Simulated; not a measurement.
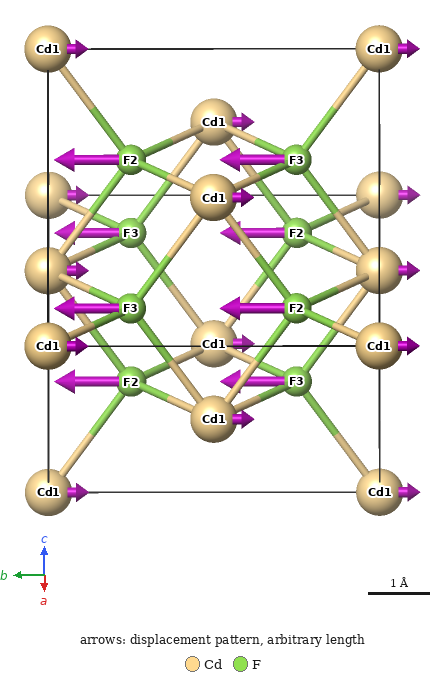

The lowest optical mode of solid CdF2 (a generated structure), space group Fm-3m (No. 225), at the zone centre. The purple arrows are the displacements of the atoms (eigenvector over the root of the mass), of arbitrary overall length and sign. Style: ball-and-stick. Shown: the conventional cell (4 times the calculation's cell), from a free direction. Lengths and directions refer to the drawn axes.

Computed with an electronic-structure code, DFT PBE, scalar-relativistic, plane waves, PAW. Set-up: plane-wave cutoff 420 eV; k-point mesh 8 × 8 × 8; occupations fixed; no spin polarisation.

Frequencies are those without the non-analytic (LO–TO) term.

Question: Is this crystal at a minimum with respect to the drawn distortion?

Answer: Yes: this softest mode has a real frequency, and so have all others here. That speaks for this wave vector alone: the rest of the zone isn't judged here. This is the T₁u mode (triply degenerate; one member of the set is drawn) at 193 cm⁻¹, the lowest optical level, infrared-active by symmetry. The F sublattice moves against the Cd sublattice, along b; the kinetic energy is shared as F 75 %, Cd 25 %. Its infrared intensity is 15 (D/Å)²/amu for the set. The value is the transverse one; the longitudinal partner lies at 358 cm⁻¹.

The PBE phonon run behind this took 80 s of wall time on one thread of Intel Xeon Platinum 8375C (Ice Lake), with a peak memory of 0.65 GiB. The command was `dft run input.yaml --threads 1 --pin off --max-ram 2048MiB --backend cpu --events-out ev --progress --plain --runs-dir out`. The host was shared with other jobs. The program was a development build.
